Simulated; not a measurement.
System: K3P, space group P-6m2 (No. 187), 4 atoms in the cell.

```cif
data_structure
_symmetry_space_group_name_H-M 'P-6m2'
_symmetry_Int_Tables_number 187
_cell_length_a 4.6123
_cell_length_b 4.6123
_cell_length_c 12.0294
_cell_angle_alpha 90.000
_cell_angle_beta 90.000
_cell_angle_gamma 120.000
_cell_volume 221.62
loop_
_atom_site_label
_atom_site_type_symbol
_atom_site_symmetry_multiplicity
_atom_site_Wyckoff_symbol
_atom_site_fract_x
_atom_site_fract_y
_atom_site_fract_z
_atom_site_occupancy
K1 K 1 d 0.33333 0.66667 0.50000 1
K2 K 2 g 0.00000 0.00000 0.15167 1
P1 P 1 e 0.66667 0.33333 0.00000 1
```

Computed with an electronic-structure code: DFT PBE, scalar-relativistic, plane waves, PAW, no spin polarisation, 12×12×4 k mesh, 420 eV cutoff, Gaussian smearing of 0.1 eV.

What Bader charges does it give?

The Bader charges are K from −0.09 to +0.68 e and P −1.27 e. Electrons move from K to P, 1.3 e a cell. The charges of the K atoms differ by up to 0.77 e, so they sit on unlike sites.

The structure is an invented one, so it need not be a known or stable phase. The starting guess was a poor one.

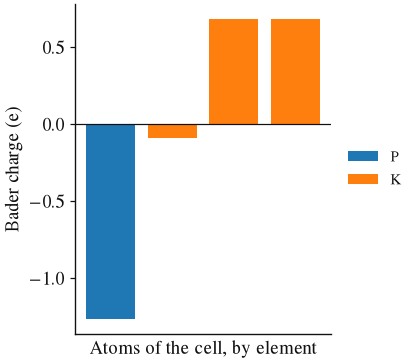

Bader charges of the atoms (positive: electrons lost).

Timing: the PBE single point behind this (4 atoms in its input) took 2 min (wall time) on one thread of Arm Neoverse V1, with a peak memory of 0.7 GiB. Launch command: `dft run input.yaml --threads 1 --pin off --max-ram 2048MiB --backend cpu --events-out ev --progress --plain --runs-dir out`. The host was shared, so the time is rough. The program was a development build.
